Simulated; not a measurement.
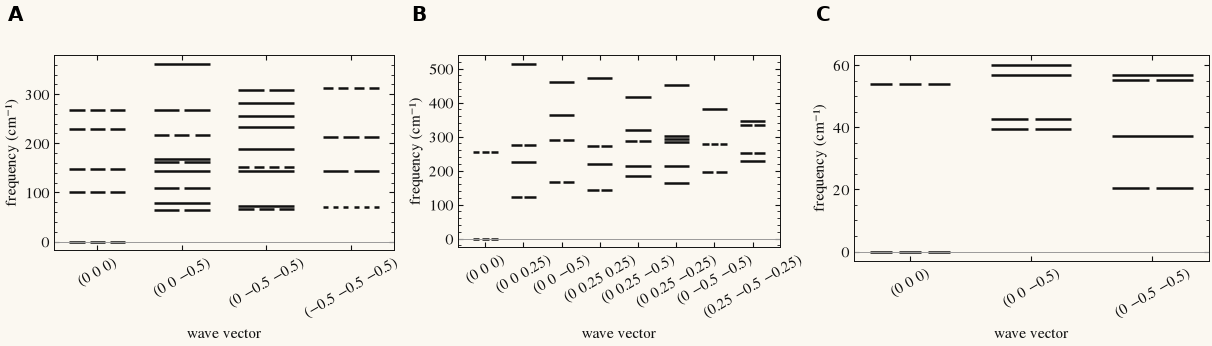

Each panel shows the phonon frequencies at several wave vectors (in fractions of the reciprocal vectors of the given cell) for one of these solids: Ca₃PbO, Pm-3m (No. 221), 23.1 Å³/atom; CaO, Fm-3m (No. 225), 14.1 Å³/atom; CsI, Fm-3m (No. 225), 60.6 Å³/atom.

Calculation: harmonic phonon frequencies at the irreducible points of a q mesh with atoms at rest in the given cell, q in fractions of the reciprocal cell vectors, no long-range term at q = 0, imaginary frequencies are negative, the first points where there are many; plane waves with PAW datasets. Level: PBE, no spin polarisation.

Question: Which panel belongs to which solid?

Answer: A is Ca₃PbO (modes from 0.0 to 361.3 cm⁻¹); B is CaO (modes from 0.0 to 513.9 cm⁻¹); C is CsI (modes from 0.0 to 60.2 cm⁻¹).

For Ca₃PbO, limits of the calculation: levels loosely converged; metal sensitive to the k mesh; unresolved pair at count.

Timing: 3 timed runs behind this (PBE phonon) needed 99 s to 35 min of wall time each, on one thread of various Arm Neoverse and Intel Xeon processors. The hosts were shared, and the program was a development build.
